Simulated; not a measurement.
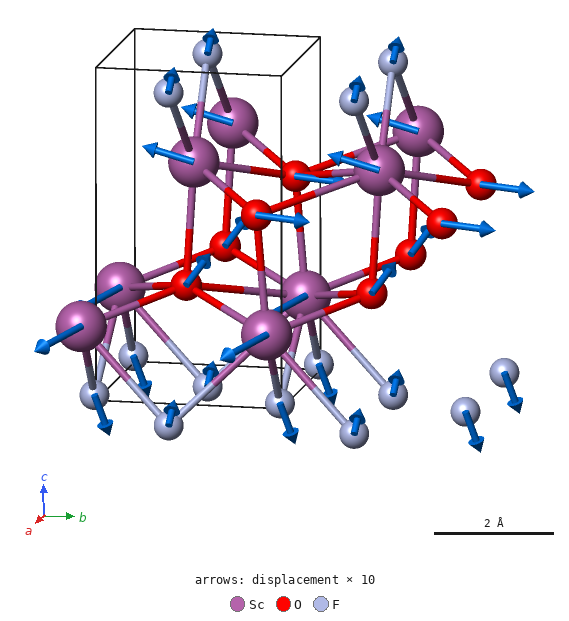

A relaxation of a crystal of ScOF (built on the CaClF-129 type type). The starting structure is drawn; blue arrows show the displacements (the part carried along by the change of the cell is left out), 10 times their true length.

Style: ball-and-stick. Shown: the cell of the calculation, repeated 2 × 2 × 1 with one cell outlined, slightly off an axis.

Case: shaken.

Level of theory: DFT, PBEsol, plane waves, PAW. Set-up: plane-wave cutoff 420 eV; k-point mesh 6 × 6 × 4; occupations fermi dirac; smearing width 0.05 eV; no spin polarisation; cell and atoms relaxed; force threshold 0.01 eV/Å; at most 120 steps.

### What did the optimiser do to the structure, and how much energy did it gain?

The energy falls by 27.1 meV per atom in 6 accepted moves (8 points after the start). The largest force component goes from 0.93 to 0.0005 eV/Å. The pressure goes from −2.02 to −0.01 GPa. At 2 points the geometry stayed and the basis and grid were re-selected for the new cell (energy shift of 0.8 meV per atom at most each time). The atom that moves furthest relative to the cell is a Sc atom (0.12 Å roughly along [2 −1 0]). Largest moves by element: Sc 0.12 Å, O 0.10 Å, F 0.08 Å. The volume changes by −1.9 %, with a 3.198 → 3.196 Å (−0.1 %), b 3.188 → 3.196 Å (+0.2 %), c 5.730 → 5.609 Å (−2.1 %), α 90.1° → 90.0°, β 89.9° → 90.0°, γ 90.1° → 90.0°. Near-neighbour distances that change, for instance: O–Sc 2.131 → 2.322 Å, F–Sc 2.372 → 2.200 Å, O–Sc 2.494 → 2.323 Å, O–Sc 2.178 → 2.323 Å. Among the angles between lasting bonds that change: Sc–F–Sc 125.5° → 118.2°, Sc–O–Sc 93.5° → 86.9°, Sc–O–Sc 93.3° → 86.9°. The space group (tolerance 0.01 Å) goes from P1 (No. 1) to P4/nmm (No. 129).

Timing: the PBEsol relaxation behind this (6 atoms in its input) took 58 s (wall time) on 2 threads of Arm Neoverse V1, with a peak memory of 0.4 GiB. Command: `dft run input.yaml --threads 2 --pin off --max-ram 2211MiB --backend cpu --events-out ev --progress --plain --runs-dir out`. The host was shared with other jobs. The program was a development build.
